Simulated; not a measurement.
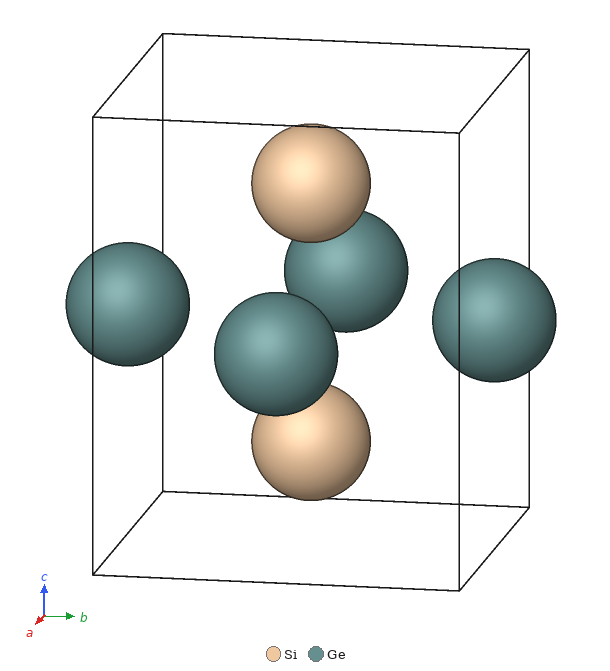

Spheres-only representation of a periodic structure, projected slightly off an axis. The parallelepiped is the simulation cell.

Input deck:
```yaml
crystal:
  lattice:
    - [4.2538882491, 0.0, 0.0]
    - [0.0, 4.2538882491, 0.0]
    - [0.0, 0.0, 5.3606873563]
  atoms:
    - { symbol: Si, position: [0.5, 0.5, 0.2181648769] }
    - { symbol: Si, position: [0.5, 0.5, 0.7818351231] }
    - { symbol: Ge, position: [0.5, 0.0, 0.5] }
    - { symbol: Ge, position: [0.0, 0.5, 0.5] }
basis:
  ecutwfc: 420
kpoints:
  mp_grid: { grid: [10, 10, 10] }
  band_path:
    path:
      - [[0.0, 0.0, 0.0], [0.0, 0.5, 0.0], [0.5, 0.5, 0.0], [0.0, 0.0, 0.0], [0.0, 0.0, 0.5], [0.0, 0.5, 0.5], [0.5, 0.5, 0.5], [0.0, 0.0, 0.5]]
      - [[0.0, 0.5, 0.0], [0.0, 0.5, 0.5]]
      - [[0.5, 0.5, 0.0], [0.5, 0.5, 0.5]]
    npoints: 14
hamiltonian:
  xc: pbe
scf:
  occupations: { method: gaussian, width: 0.1 }
  n_extra_bands: 10
output:
  forces: true
  stress: true
  eigenvalues: true
  populations: true
  dos: { projected: true, de: 0.02, nscf_kmesh: { grid: [12, 12, 12] } }
  bader: true
  write_density: true
  write_potential: true
  elf: true
  volumetric_format: npy
```
Run as:
```sh
dft run input.yaml --threads 1 --pin off --max-ram 2560MiB --backend cpu --events-out ev --progress --plain --runs-dir out
```

All computed values are from DFT PBE, scalar-relativistic, plane waves, PAW. Settings: wavefunction cutoff 420 eV, a 10×10×10 mesh of k-points, Gaussian smearing of 0.1 eV, no spin polarisation.

Question: Give the Bader charge of each element.

Answer: Si 0.00 e; Ge 0.00 e. Little charge moves, as in a metallic or covalent solid.

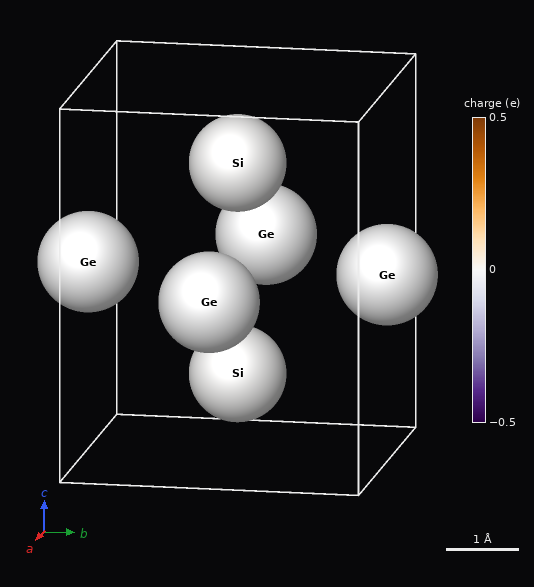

The atoms coloured by those charges.

Origin of the cell: a random cell made by a generator, so it need not be a real form of the compound. Earlier steps of the study may have refined or changed the cell and positions. A calculation with the program used it as input.

A run of the PBE single point behind this (4 atoms in its input) took 82 s of wall time on one thread of Arm Neoverse V1, with a peak memory of 0.59 GiB. The host was shared, so the time is rough. The program was a development build.
